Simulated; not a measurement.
# Mg/GaN/Hf: conductance for both polarities

Both polarities of the barrier in Mg/GaN/Hf, relaxed and compared. The lower electrode is Mg hcp(0001), the upper one Hf hcp(0001); the barrier is GaN wurtzite(0001) (whole bilayers). In the first transport cell, after relaxation, the nearest pair of electrode and barrier is Mg–N at 2.04 Å, along the normal, at the lower face and Hf–Ga at 2.99 Å, at a slant, at the upper one. All share a net of side 3.205 Å, which strains the lower electrode by +0.5 %, the upper one by +0.2 % and the barrier by -0.5 %, against typed lattice constants near PBE's. The first steps treat the bulk electrodes alone.

Method: PBE DFT, plane waves, PAW files, in the first sound run; inputs show where later runs differ.

**1. The starting structure**

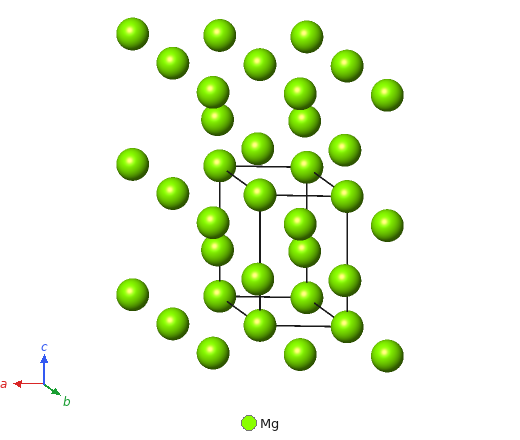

The starting structure, seen from a free direction (magnesium green). 2×2×2 cells are drawn. Some periodic images of atoms are drawn too.

**2. Layer spacing of the electrode, electrode Mg hcp(0001)**

The electrode is held to the junction's net and relaxed along the normal; its spacing is used for the ideal lead layers.

File input.yaml:

```yaml
crystal:
  lattice:
    - [3.205, 0.0, 0.0]
    - [-1.6025, 2.7756114191, 0.0]
    - [0.0, 0.0, 5.1729169279]
  atoms:
    - { symbol: Mg, position: [0.0, 0.0, 0.0] }
    - { symbol: Mg, position: [0.3333333333, 0.6666666667, 0.5] }
kpoints:
  mp_grid: { grid: [12, 12, 6] }
scf:
  occupations: { method: fermi_dirac, width: 0.1 }
  max_iter: 150
hamiltonian:
  xc: pbe
relax:
  f_tol: 0.01
  max_steps: 40
  cell: { fix: [a, b, angles] }
```

Command:

```
$ dft run input.yaml --threads 4 --pin off --max-ram 10240MiB --backend cpu --events-out ev --progress --plain --runs-dir out
```

Numbers of over 12 decimals in the logs are rounded to 6 here.

What it wrote:

```text
Engine: dft, aarch64-unknown-linux-gnu
Pseudopotentials: kind: paw
Pseudopotential: Mg, paw, valence charge 10, recommended cutoff 420 eV (normal), Mg.paw
Functional definition: PBE
  parameter kappa = 0.804
  parameter beta = 0.066725
  exchange = pbe_x(kappa = kappa, mu = beta*pi^2/3)
  correlation = pbe_c(beta = beta)
Crystal: 2 atoms, lattice volume = 46.017 Å³
Basis set: ecut = 420 eV, 917 PW (Γ), exchange–correlation on 48×48×72 points (8 copies of the dense FFT grid, shifted against one another)
Bands: 14, of which v1, the nominal top of the filled ones, is band 10 counted from 1 (9 counted from 0)
Symmetry: 24 space group operations
Space group: P63/mmc (ITA 194), of the structure as read, at distance tolerance 3.6e-5 Å
k-points: 76 of 864
Non-local potential: Mg, projectors of the file, l = 0: 3, l = 1: 2, l = 2: 1
PAW form: soft (Blöchl's): semilocal exchange-correlation on the pseudo side does not see the compensation charge
PAW one-centre angular grid: Mg, 110 points (default); XC on 64 Gauss nodes
Initial density: superposition of atomic densities (neutral atoms: chi_scale 0, normalization atom), corrected by the library's trained network
Initial wavefunctions: pseudopotential atomic-orbital guess
Functional: x = pbe(κ = 0.804, μ = 0.219515), c = pbe(β = 0.066725)
SCF iter   1: F=—  HF=-3847.623055 eV  |F-HF|=—  |Δ(HF+E_count)|=         —  Δρ=8.87e-4  dr2=4.25e-4  ethr=1.77e-3  ⟨swp⟩=5.0  Hψ=5357  notcnv=0
preconditioner: auto → none  [metal: Δε(μ)=0.212 eV  Ē_g=6.892 eV  σ=0.100 eV  W_gap=0.39  n_scr=8 (ndim 8)  ℏωp=10.9 eV  f_vac=0.000  D(μ)=0.82/eV (n_scr^D=2)  sad-step TF]
SCF iter   2: F=—  HF=-3847.622666 eV  |F-HF|=—  |Δ(HF+E_count)|=   3.89e-4  Δρ=5.89e-4  dr2=1.90e-4  ethr=2.13e-6  ⟨swp⟩=2.0  Hψ=2221  notcnv=0
SCF iter   3: F=—  HF=-3847.622681 eV  |F-HF|=—  |Δ(HF+E_count)|=   1.50e-5  Δρ=2.70e-4  dr2=1.61e-5  ethr=9.52e-7  ⟨swp⟩=2.0  Hψ=1832  notcnv=0
SCF iter   4: F=—  HF=-3847.622680 eV  |F-HF|=—  |Δ(HF+E_count)|=   1.64e-6  Δρ=1.04e-4  dr2=2.10e-6  ethr=8.07e-8  ⟨swp⟩=2.0  Hψ=1672  notcnv=0
iter 5 did not close the SCF: its close was put off for the readings that it lacked (scf_convergence_deferred on its scf_iter line)
SCF iter   5: F=-3847.622678 eV  HF=-3847.622678 eV  |F-HF|=2.66e-9  |Δ(HF+E_count)|=   2.13e-6  Δρ=7.41e-6  dr2=9.08e-9  ethr=1.05e-8  ⟨swp⟩=2.0  Hψ=1757  notcnv=0
SCF iter   6: F=-3847.622678 eV  HF=-3847.622678 eV  |F-HF|=4.56e-9  |Δ(HF+E_count)|=   4.62e-9  Δρ=4.03e-6  dr2=2.94e-9  ethr=4.54e-11  ⟨swp⟩=1.9  Hψ=3329  notcnv=0
SCF 1 converged in 6 iterations: F = -3847.622678 eV  dr2 = 2.94e-9
  greatest PAW one-centre occupation: 1.000 electrons in one spin orbital (limit 2), on the Mg atom at site 1 (counted from 0), in its partial waves of l = 0
relax step   1: F+E_penalty+E_count = -3847.62267771 eV  Δ(F+E_penalty+E_count) = +0.000e0 eV  max|allowed force component| = 6.476e-17 eV/Å  Δτ_max = 0.0000 Å  P = -0.063 GPa  Ω = 46.017 Å³  fix = [a, b, alpha, beta, gamma]  reactions: a +0.003, b +0.003 GPa  (6 SCF iters, dr2 threshold 1.00e-7 eV, accepted)
Crystal: 2 atoms, lattice volume = 45.934 Å³
Initial density: handed on by an earlier stage of this run
Initial wavefunctions: those handed on with the density
iter 1 solved again at ethr=2.18e-9 eV; its pass at ethr=3.10e-3 eV (dr2=4.35e-7 eV) is discarded
SCF iter   1: F=—  HF=-3847.622735 eV  |F-HF|=—  |Δ(HF+E_count)|=         —  Δρ=2.76e-5  dr2=4.43e-7  ethr=2.18e-9  ⟨swp⟩=3.0  Hψ=8083  notcnv=0
preconditioner: auto → none  [metal: Δε(μ)=0.033 eV  Ē_g=6.904 eV  σ=0.100 eV  W_gap=0.08  n_scr=8 (ndim 8)  ℏωp=11.0 eV  f_vac=0.000  D(μ)=0.82/eV (n_scr^D=2)]
SCF iter   2: F=-3847.622744 eV  HF=-3847.622744 eV  |F-HF|=9.02e-8  |Δ(HF+E_count)|=   9.23e-6  Δρ=1.26e-5  dr2=9.18e-8  ethr=4.69e-10  ⟨swp⟩=3.2  Hψ=3757  notcnv=0
SCF 2 converged in 2 iterations: F = -3847.622744 eV  dr2 = 9.18e-8
relax step   2: F+E_penalty+E_count = -3847.62274407 eV  Δ(F+E_penalty+E_count) = -6.636e-5 eV  max|allowed force component| = 1.156e-16 eV/Å  Δτ_max = 0.0000 Å  P = +0.002 GPa  Ω = 45.934 Å³  energy of the carried Pulay correction = +1.619e-6 eV  fix = [a, b, alpha, beta, gamma]  reactions: a +0.031, b +0.031 GPa  (2 SCF iters, dr2 threshold 9.38e-8 eV, accepted)
Crystal: 2 atoms, lattice volume = 45.901 Å³
Basis set: ecut = 420 eV, 905 PW (Γ), exchange–correlation on 48×48×72 points (8 copies of the dense FFT grid, shifted against one another)
iter 1 solved again at ethr=1.40e-9 eV; its pass at ethr=3.10e-3 eV (dr2=2.81e-7 eV) is discarded
SCF iter   1: F=—  HF=-3847.622742 eV  |F-HF|=—  |Δ(HF+E_count)|=         —  Δρ=2.32e-5  dr2=3.22e-7  ethr=1.40e-9  ⟨swp⟩=2.1  Hψ=7328  notcnv=0
preconditioner: auto → none  [metal: Δε(μ)=0.038 eV  Ē_g=6.907 eV  σ=0.100 eV  W_gap=0.09  n_scr=8 (ndim 8)  ℏωp=11.0 eV  f_vac=0.000  D(μ)=0.81/eV (n_scr^D=2)]
SCF iter   2: F=—  HF=-3847.622750 eV  |F-HF|=—  |Δ(HF+E_count)|=   8.22e-6  Δρ=1.08e-5  dr2=6.80e-8  ethr=1.40e-9  ⟨swp⟩=2.1  Hψ=1256  notcnv=0
SCF iter   3: F=-3847.622750 eV  HF=-3847.622750 eV  |F-HF|=4.55e-11  |Δ(HF+E_count)|=   6.56e-8  Δρ=7.20e-7  dr2=2.26e-10  ethr=3.75e-11  ⟨swp⟩=3.1  Hψ=4127  notcnv=0
SCF 3 converged in 3 iterations: F = -3847.622750 eV  dr2 = 2.26e-10
relax step   3: F+E_penalty+E_count = -3847.62275019 eV  Δ(F+E_penalty+E_count) = -6.117e-6 eV  max|allowed force component| = 5.782e-17 eV/Å  Δτ_max = 0.0000 Å  P = +0.029 GPa  Ω = 45.901 Å³  energy of the carried Pulay correction = +2.257e-6 eV  fix = [a, b, alpha, beta, gamma]  reactions: a +0.043, b +0.043 GPa  (3 SCF iters, dr2 threshold 7.50e-9 eV, accepted)
Initial wavefunctions: pseudopotential atomic-orbital guess (no wavefunctions were taken with the density)
iter 1 solved again at ethr=2.63e-8 eV; its pass at ethr=3.10e-3 eV (dr2=5.26e-6 eV) is discarded
SCF iter   1: F=—  HF=-3847.622741 eV  |F-HF|=—  |Δ(HF+E_count)|=         —  Δρ=1.49e-6  dr2=7.81e-10  ethr=2.63e-8  ⟨swp⟩=3.6  Hψ=8532  notcnv=0
SCF iter   2: F=—  HF=-3847.622748 eV  |F-HF|=—  |Δ(HF+E_count)|=   7.10e-6  Δρ=6.39e-7  dr2=4.09e-11  ethr=3.91e-12  ⟨swp⟩=3.0  Hψ=2192  notcnv=0
SCF iter   3: F=-3847.622748 eV  HF=-3847.622748 eV  |F-HF|=1.82e-11  |Δ(HF+E_count)|=  3.73e-11  Δρ=3.13e-7  dr2=9.98e-12  ethr=1.00e-12  ⟨swp⟩=5.0  Hψ=3874  notcnv=0
SCF 4 converged in 3 iterations: F = -3847.622748 eV  dr2 = 9.98e-12
relax step   4: F+E_penalty+E_count = -3847.62274761 eV  Δ(F+E_penalty+E_count) = +2.581e-6 eV  max|allowed force component| = 5.551e-17 eV/Å  Δτ_max = 0.0000 Å  P = +0.029 GPa  Ω = 45.901 Å³  fix = [a, b, alpha, beta, gamma]  reactions: a +0.043, b +0.043 GPa  stress off target by 1.01e-3 GPa on what of the cell is left free  SCF on the basis re-selected at this cell (its energy is not comparable with the rows above)  (3 SCF iters)
basis re-selected at this cell: Δ(F+E_penalty+E_count) = +2.581e-6 eV, ΔP = +0.000 GPa vs the last step (what re-selecting the basis moved, of the pressure what is left beyond the Pulay correction that the steps carried, after the strain that the cell walked since its last selection, with what the two solves' SCF thresholds leave and, on support functions, any second-order correction that the steps lacked; it is no m [...]
SCF converged after 3 iterations
Free energy (F): -3847.622748 eV
Harris-Foulkes:  -3847.622748 eV  (|F-HF|=1.82e-11)
Internal energy: -3847.596247 eV  (E = F + TS)
E sigma→0 (E₀):  -3847.609497 eV
Entropy (-TS):   -0.026500 eV (-13.250 meV/atom)
Fermi energy:    5.623708 eV
--- Per-component energies (eV) ---
  E_band       = -714.856197
  E_kinetic    = 149.668042
  E_local      = -3240.693187  (includes V_loc(G=0)·N_el)
  E_nonlocal   = 191.379346
  E_hartree    = 1157.321223
  E_xc         = -56.825079
  E_vxc        = -73.305456  (∫ρ·V_xc dr)
  E_paw        = -585.048218  (= ΣΔE_a)
  E_vpaw       = -56.547371  (= ΣTr[D̂ρ^β])
  E_aug_tail   = -0.000007  (compensation charges beyond the density's cutoff)
  E_ewald      = -1463.398366
  E_smearing   = -0.026500  (= −TS)
  E_closure    = 0.000000  (closes the sum)
  Σ components = -3847.622748   (vs F -3847.622748, Δ=0.00e0)
--- Forces (eV/Å), atoms counted from 1 ---
  atom   1  Mg     0.00000000     0.00000000    -0.00000000
  atom   2  Mg    -0.00000000    -0.00000000     0.00000000
  max |Σ_I F_I| component: 4.63e-18 eV/Å
--- Stress (GPa, compression-positive) ---
        0.042799       0.000000      -0.000000
        0.000000       0.042799       0.000000
       -0.000000       0.000000       0.001012
  P = ⅓ Tr σ = 0.0289 GPa (0.289 kbar)
--- Relaxed structure (3 steps of the walk, 3 accepted, 1 SCFs on fresh bases) ---
  F+E_penalty+E_count = -3847.62274761 eV   max|allowed force component| = 5.551e-17 eV/Å   (the final SCF, on the basis selected at the relaxed cell)
  cell:  # Å, volume = 45.9008 Å³
    - [3.205000, 0, 0]
    - [-1.602500, 2.775611, 0]
    - [0, 0, 5.159806]
  atoms:
    - { symbol: Mg, position: [9.251858539620023e-18, -5.088522196306341e-17, 0] }
    - { symbol: Mg, position: [0.333333, 0.666667, 0.5] }
```

Run time: 1.6 s. Hardware: 4 threads of Arm Neoverse V2, shared host; peak memory 0.32 GiB; 5.4 s of CPU time.

Step by step:

```csv
step,energy less that of the first step (eV),largest force component (eV/Å),pressure (GPa),volume (Å³)
1,0.0000,0.0000,-0.06,46.02
2,-0.0001,0.0000,0.00,45.93
3,-0.0001,0.0000,0.03,45.90
4*,-0.0001,0.0000,0.03,45.90
```

Relaxation steps marked * repeat the geometry before them on a plane-wave basis chosen anew for their cell, so energy and pressure can jump there.

Forces are held to the 24 operations that the run works with; a distortion that breaks them can't arise in this run.

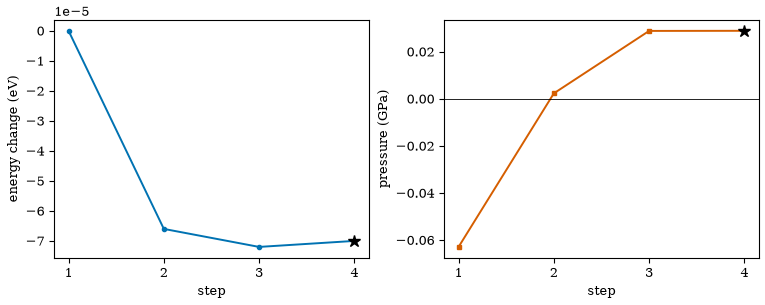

Energy and pressure along the relaxation. Stars mark steps on a basis chosen anew.

```csv
"conventional cell, symmetrised",before,after,change
a (Å),3.205,3.205,-0.0 %
b (Å),3.205,3.205,-0.0 %
c (Å),5.173,5.160,-0.3 %
volume (Å³/atom),23.01,22.95,-0.3 %
```

The relaxed structure:

```cif
data_structure
_symmetry_space_group_name_H-M 'P 1'
_symmetry_Int_Tables_number 1
_cell_length_a 3.2050
_cell_length_b 3.2050
_cell_length_c 5.1598
_cell_angle_alpha 90.000
_cell_angle_beta 90.000
_cell_angle_gamma 120.000
_cell_volume 45.90
loop_
_atom_site_label
_atom_site_type_symbol
_atom_site_fract_x
_atom_site_fract_y
_atom_site_fract_z
_atom_site_occupancy
Mg1 Mg 0.00000 0.00000 0.00000 1
Mg2 Mg 0.33333 0.66667 0.50000 1
```

Numbers from this step:

```yaml
free_energy: -3847.6227 eV
fermi_energy: 5.624 eV
pressure: 0.02887 GPa
```

**3. Layer spacing of the electrode, electrode Hf hcp(0001)**

System of this step: Hf. It takes space group P6_3/mmc (No. 194, hexagonal). The conventional cell has a = 3.205 Å, b = 3.205 Å, c = 5.044 Å, α = 90.00°, β = 90.00°, γ = 120.00°. Nearest to Hf lie 12 Hf at 3.13 to 3.21 Å.

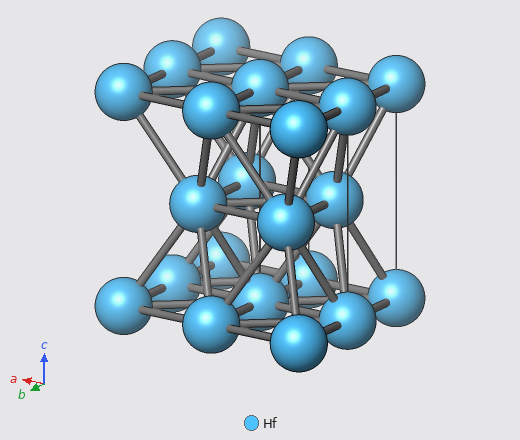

The cell of this step (hafnium blue). 2×2×1 cells are drawn. Some periodic images of atoms are drawn too.

The electrode is held to the junction's net and relaxed along the normal; its spacing is used for the ideal lead layers.

input.yaml, the sections that differ from step 2:

```yaml
crystal:
  lattice:
    - [3.205, 0.0, 0.0]
    - [-1.6025, 2.7756114191, 0.0]
    - [0.0, 0.0, 5.0444765625]
  atoms:
    - { symbol: Hf, position: [0.0, 0.0, 0.0] }
    - { symbol: Hf, position: [0.3333333333, 0.6666666667, 0.5] }
# kpoints, scf, hamiltonian, relax: as in step 2
```

What it wrote:

```text
[...]
Crystal: 2 atoms, lattice volume = 44.875 Å³
Basis set: ecut = 420 eV, 881 PW (Γ), exchange–correlation on 48×48×72 points (8 copies of the dense FFT grid, shifted against one another)
Bands: 32, of which v1, the nominal top of the filled ones, is band 26 counted from 1 (25 counted from 0)
Symmetry: 24 space group operations
[...]
k-points: 76 of 864
[...]
SCF iter   1: F=—  HF=-31442.749196 eV  |F-HF|=—  |Δ(HF+E_count)|=         —  Δρ=2.87e-3  dr2=1.79e-3  ethr=1.77e-3  ⟨swp⟩=4.4  Hψ=7971  notcnv=0
[...]
SCF iter   6: F=-31442.749755 eV  HF=-31442.749755 eV  |F-HF|=1.05e-8  |Δ(HF+E_count)|=   4.23e-7  Δρ=1.33e-5  dr2=4.10e-8  ethr=1.92e-10  ⟨swp⟩=5.4  Hψ=10587  notcnv=0
SCF 1 converged in 6 iterations: F = -31442.749755 eV  dr2 = 4.10e-8
[...]
relax step   1: F+E_penalty+E_count = -31442.74975549 eV  Δ(F+E_penalty+E_count) = +0.000e0 eV  max|allowed force component| = 3.053e-16 eV/Å  Δτ_max = 0.0000 Å  P = +0.574 GPa  Ω = 44.875 Å³  fix = [a, b, alpha, beta, gamma]  reactions: a +0.312, b +0.312 GPa  (6 SCF iters, dr2 threshold 1.00e-7 eV, accepted)
Crystal: 2 atoms, lattice volume = 45.330 Å³
[...]
SCF iter   5: F=-31442.749935 eV  HF=-31442.749935 eV  |F-HF|=2.11e-8  |Δ(HF+E_count)|=   2.32e-7  Δρ=6.68e-6  dr2=1.99e-8  ethr=3.85e-10  ⟨swp⟩=4.6  Hψ=9403  notcnv=0
SCF 2 converged in 5 iterations: F = -31442.749935 eV  dr2 = 1.99e-8
relax step   2: F+E_penalty+E_count = -31442.74993471 eV  Δ(F+E_penalty+E_count) = -1.792e-4 eV  max|allowed force component| = 2.220e-16 eV/Å  Δτ_max = 0.0000 Å  P = -0.535 GPa  Ω = 45.330 Å³  energy of the carried Pulay correction = -1.261e-4 eV  fix = [a, b, alpha, beta, gamma]  reactions: a -0.368, b -0.368 GPa  (5 SCF iters, dr2 threshold 2.00e-7 eV, accepted)
Crystal: 2 atoms, lattice volume = 45.129 Å³
[...]
SCF iter   4: F=-31442.750544 eV  HF=-31442.750544 eV  |F-HF|=7.18e-8  |Δ(HF+E_count)|=   1.95e-7  Δρ=1.79e-5  dr2=9.98e-8  ethr=3.85e-10  ⟨swp⟩=3.2  Hψ=10968  notcnv=0
SCF 3 converged in 4 iterations: F = -31442.750544 eV  dr2 = 9.98e-8
relax step   3: F+E_penalty+E_count = -31442.75054352 eV  Δ(F+E_penalty+E_count) = -6.088e-4 eV  max|allowed force component| = 3.123e-16 eV/Å  Δτ_max = 0.0000 Å  P = -0.053 GPa  Ω = 45.129 Å³  energy of the carried Pulay correction = -7.063e-5 eV  fix = [a, b, alpha, beta, gamma]  reactions: a -0.073, b -0.073 GPa  (4 SCF iters, dr2 threshold 2.00e-7 eV, accepted)
[...]
SCF iter   6: F=-31442.750612 eV  HF=-31442.750612 eV  |F-HF|=7.28e-12  |Δ(HF+E_count)|=   1.75e-9  Δρ=1.01e-7  dr2=5.30e-12  ethr=1.00e-12  ⟨swp⟩=6.3  Hψ=21050  notcnv=4
WARN: eigensolver did not converge (k=1): 5 band(s) unlocked after 196 sweeps at occupation × residual norm < 1.00e-8 eV (lowest unlocked band 2, counted from 0, weighed at 2.000 electrons; max residual 1.11e-3 eV among the unlocked bands, 1.11e-3 eV over every band, not weighted by occupation; other slots of this pass that fall short are told together in one closing line; warning suppressed for the rest of this close's residual-converged pass)
SCF 4 converged in 6 iterations: F = -31442.750612 eV  dr2 = 5.30e-12
  Residual-converged pass: ⟨swp⟩=3.6  Hψ=4068  notcnv=5  max |occ|·‖R‖ = 2.2e-3 eV (tolerance 1.0e-8 eV)  dr2=5.30e-12  dr2_onsite=1.80e-11  max |Δocc| = 1.2e-13
relax step   4: F+E_penalty+E_count = -31442.75061182 eV  Δ(F+E_penalty+E_count) = -6.830e-5 eV  max|allowed force component| = 3.123e-16 eV/Å  Δτ_max = 0.0000 Å  P = -0.053 GPa  Ω = 45.129 Å³  fix = [a, b, alpha, beta, gamma]  reactions: a -0.073, b -0.073 GPa  stress off target by 1.16e-2 GPa on what of the cell is left free  SCF on the basis re-selected at this cell (its energy is not comparable with the rows above)  (6 SCF iters)
basis re-selected at this cell: Δ(F+E_penalty+E_count) = -6.830e-5 eV, ΔP = +0.000 GPa vs the last step (what re-selecting the basis moved, of the pressure what is left beyond the Pulay correction that the steps carried, after the strain that the cell walked since its last selection, with what the two solves' SCF thresholds leave and, on support functions, any second-order correction that the steps lacked; it is no m [...]
SCF converged after 6 iterations
Free energy (F): -31442.750612 eV
[...]
Internal energy: -31442.693299 eV  (E = F + TS)
E sigma→0 (E₀):  -31442.721955 eV
Entropy (-TS):   -0.057313 eV (-28.657 meV/atom)
Fermi energy:    19.705050 eV
[...]
--- Stress (GPa, compression-positive) ---
       -0.073087      -0.000000      -0.000000
       -0.000000      -0.073087       0.000000
       -0.000000       0.000000      -0.011566
  P = ⅓ Tr σ = -0.0526 GPa (-0.526 kbar)
--- Band table (eV; the first three rows and the last of 76) ---
  k-point 0: bands = [... 22 lower, 12.3699, 16.0295, 20.3216, 20.8892, 20.8892, 21.1640, 21.7007, 21.7007, ... 2 higher]
  k-point 1: bands = [... 22 lower, 12.6212, 15.8829, 20.0068, 20.7642, 20.7642, 20.9466, 21.5018, 21.5018, ... 2 higher]
  k-point 2: bands = [... 22 lower, 13.3268, 15.3086, 19.6703, 20.4150, 20.6632, 20.6632, 21.1034, 21.1034, ... 2 higher]
  k-point 75: bands = [... 22 lower, 17.9794, 17.9794, 18.2678, 18.2678, 19.5062, 19.5062, 22.2260, 22.2260, ... 2 higher]
--- Relaxed structure (3 steps of the walk, 3 accepted, 1 SCFs on fresh bases) ---
[...]
cell:  # Å, volume = 45.1293 Å³
    - [3.205000, 0, 0]
    - [-1.602500, 2.775611, 0]
    - [0, 0, 5.073086]
  atoms:
    - { symbol: Hf, position: [9.251858539620023e-18, -5.088522196306341e-17, 0] }
    - { symbol: Hf, position: [0.333333, 0.666667, 0.5] }
```

It took 4.6 s on 4 threads; peak memory 0.41 GiB.

Step by step:

```csv
step,energy less that of the first step (eV),largest force component (eV/Å),pressure (GPa),volume (Å³)
1,0.0000,0.0000,0.57,44.87
2,-0.0002,0.0000,-0.53,45.33
3,-0.0008,0.0000,-0.05,45.13
4*,-0.0009,0.0000,-0.05,45.13
```

Relaxation steps marked * repeat the geometry before them on a plane-wave basis chosen anew for their cell, so energy and pressure can jump there.

The run keeps the 24 symmetry operations that it works with, so distortions that break them were not tested.

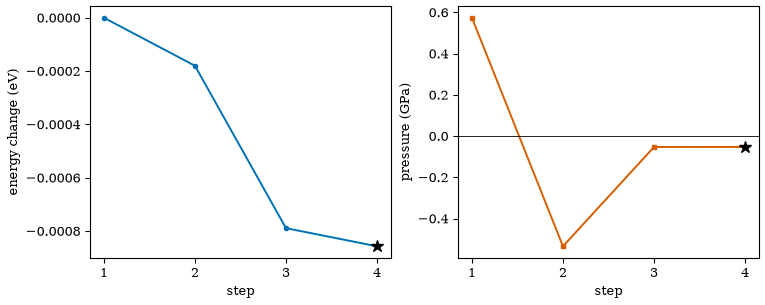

Energy and pressure along the relaxation. Stars mark steps on a basis chosen anew.

```csv
"conventional cell, symmetrised",before,after,change
a (Å),3.205,3.205,-0.0 %
b (Å),3.205,3.205,-0.0 %
c (Å),5.044,5.073,+0.6 %
volume (Å³/atom),22.44,22.56,+0.6 %
```

Final coordinates:

```
Hf
1.0
     3.20500    0.00000    0.00000
    -1.60250    2.77561    0.00000
     0.00000    0.00000    5.07309
Hf
2
Direct
  0.00000 0.00000 0.00000
  0.33333 0.66667 0.50000
```

Numbers from this step:

```
free energy  : -31442.7506 eV
Fermi energy : 19.71 eV
pressure     : -0.05258 GPa
```

The cell grew by 0.6 % in volume.

(Part 1 of 6 ends here.)

[Logs are printed without paths, hosts, clocks, repeated set-up lines and the standing remarks that a program may print on its own settings, such as how far it seeks lower states.]

[Hosts, paths, dates, database ids (printed as entryN), source tags and the programs' standing remarks are cut or masked in the printed files.]
